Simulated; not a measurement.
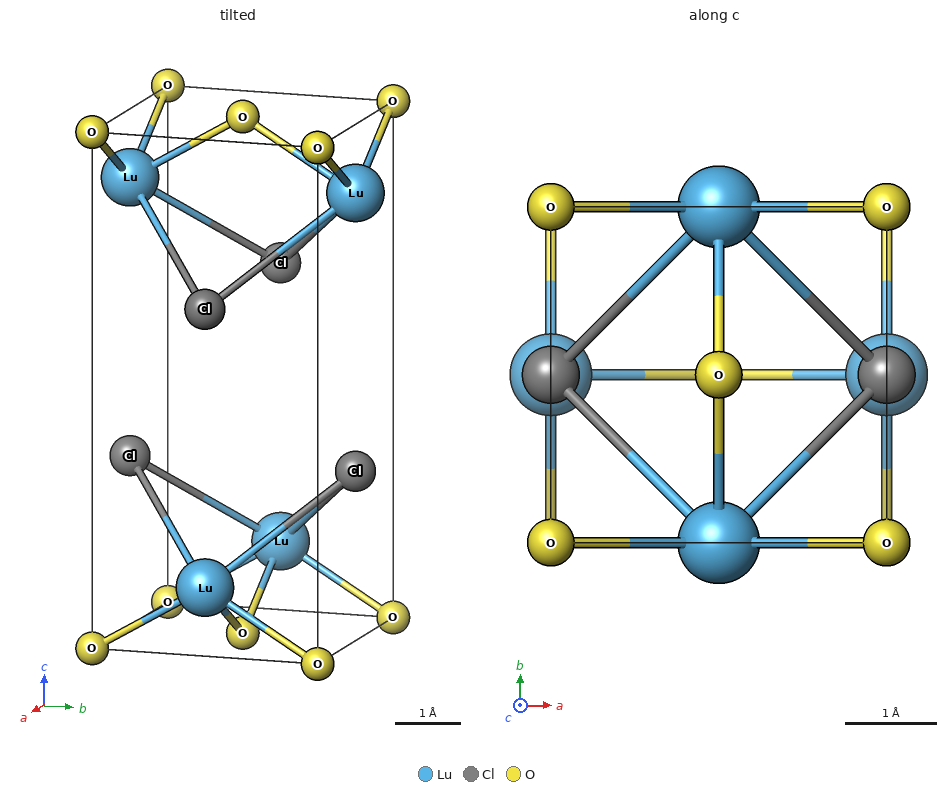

Figure: ball-and-stick view slightly off an axis and along the c axis. Lines trace the edges of the conventional unit cell. Cell: a = 3.71 Å, b = 3.71 Å, c = 8.24 Å, α = 90.00°, β = 90.00°, γ = 90.00°.

Note that this is a generated cell, made by putting these elements into a known structure type (the compound may or may not exist in this form), and that it hasn't been relaxed. The program was used for an electronic-structure calculation on it.

What is this?

The structure is one of LuClO. The space group is P4/nmm (No. 129); the lattice is primitive tetragonal. This arrangement goes by the name PbFCl type. Cell content: 2 Lu, 2 Cl, 2 O, that is 2 formula units. The coordination, counted out to bonding distance, is Lu 8, Cl 4 and O 4.

The numbers come from an electronic-structure code, DFT, PAW plane waves, PBE, using a basis cut at 420 eV, k-mesh 7×7×3, cold smearing of 0.12 eV, no spin polarisation.

What is the band gap, if any?

An insulator at this level, with a gap of 4.83 eV on the k-mesh.

What net charge does each kind of atom have (Bader)?

Lu +2.12 e; Cl -0.78 e; O -1.35 e.

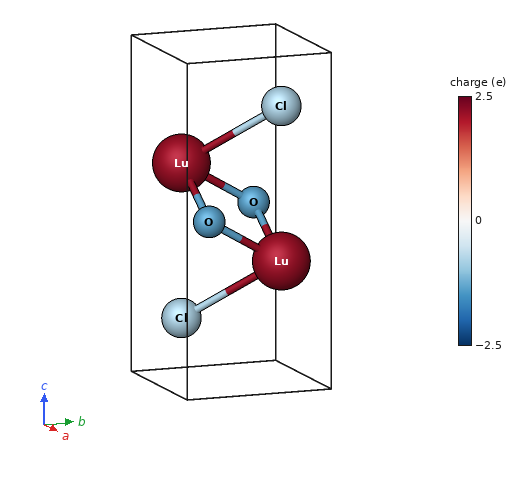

The atoms coloured by those charges. The run's cell of 6 atoms is drawn, so axes and origin can differ from the first picture.

Is the structure in equilibrium?

No. The largest force is 1.25 eV/Å, on Lu. The pressure is 2.2 GPa, so the cell would expand.

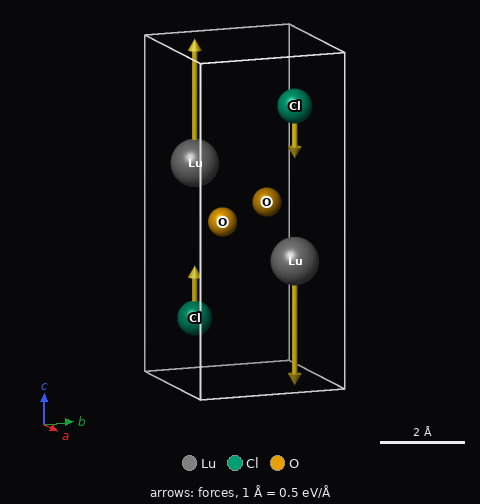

The forces as arrows. The run's cell of 6 atoms is drawn, so axes and origin can differ from the first picture.

The run behind this (6 atoms in its input) needed 49 s of wall time on one thread (processor not recorded). The program was a development build.
